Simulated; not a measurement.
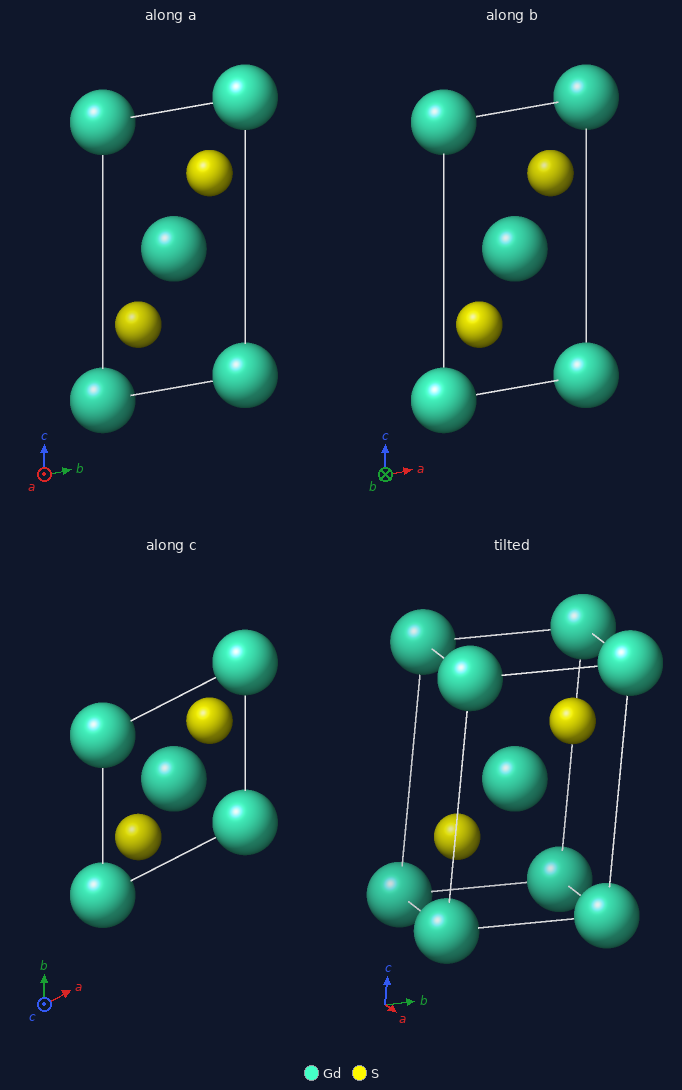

An orthographic spheres-only view of the structure, along the a axis, along the b axis, along the c axis and slightly off an axis. Lines trace the edges of the unit cell.

Lattice parameters: a = 4.051 Å, b = 4.051 Å, c = 7.042 Å, α = 73.29°, β = 73.29°, γ = 60.00°. Put a along x and b in the xy plane.

Q: From the views, write a POSCAR file.

A:
```
Gd S
1.0
     4.051    0.000    0.000
     2.025    3.508    0.000
     2.025    1.169    6.643
Gd S
2 2
Direct
  0.0000 0.0000 0.0000
  0.5000 0.5000 0.5000
  0.7500 0.7500 0.7500
  0.2500 0.2500 0.2500
```

The model was built from a structure type filled with these elements by a generator (whether the compound takes this form wasn't checked). The cell was then strained or its atoms displaced on purpose. It was relaxed at fixed volume with DFT PBE, scalar-relativistic, plane waves, PAW.

At this level of theory the cell isn't at rest (stretched, at -5 GPa), so its distances can differ from those at equilibrium, the more so the softer the solid.

Time and hardware: the PBE fixed-volume relaxation behind this (4 atoms in its input) needed 31 s of wall time on 2 threads of Intel Xeon Platinum 8259CL (Skylake/Cascade Lake), with a peak memory of 0.71 GiB. The host was shared, so the time is rough. The program was a development build.
